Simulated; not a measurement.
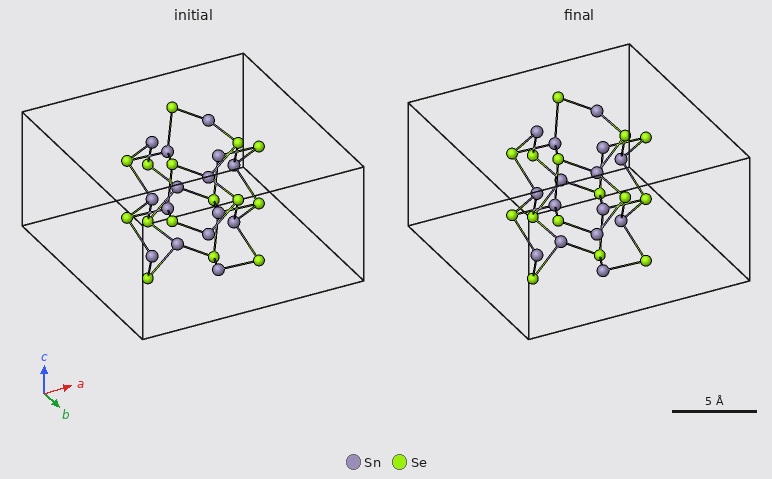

The structure of a wire of composition SnSe before (left) and after (right) a relaxation, at one scale.

Style: ball-and-stick. Shown: the 2 repeat of the cell, with the vacuum cut short, from a free direction.

Case: (3,3) tube.

These are results of DFT PBE, scalar-relativistic, plane waves, PAW, not measurements. Set-up: plane-wave cutoff 420 eV; k-point mesh 1 × 1 × 12; occupations gaussian; smearing width 0.05 eV; no spin polarisation; cell relaxed at fixed a, b, alpha, beta, gamma; force threshold 0.02 eV/Å; at most 45 steps.

Summarise the run.

The energy falls by 0.887 eV per cell of the calculation in 5 accepted moves (6 points after the start). The largest force component goes from 1.2 to 0.02 eV/Å. At 1 point the geometry stayed and the basis and grid were re-selected for the new cell (energy shift of 5.0 meV per cell of the calculation at most each time). The largest moves relative to the structure's centre, 0.15 Å, are those of Sn atoms. By element the largest moves are Sn 0.15 Å, Se 0.07 Å. Along the periodic axis the drawn cell goes c 7.829 → 8.472 Å (+8.2 %). Among the contacts that change: Se–Sn 2.653 → 2.819 Å, Se–Sn 2.728 → 2.801 Å. Among the angles between lasting bonds that change: Sn–Se–Sn 91.7° → 98.3°, Se–Sn–Se 91.7° → 98.3°, Se–Sn–Se 112.2° → 109.8°. The run took 4.1 min on 4 threads of Arm Neoverse V1 (shared host), peak memory 3.1 GiB.
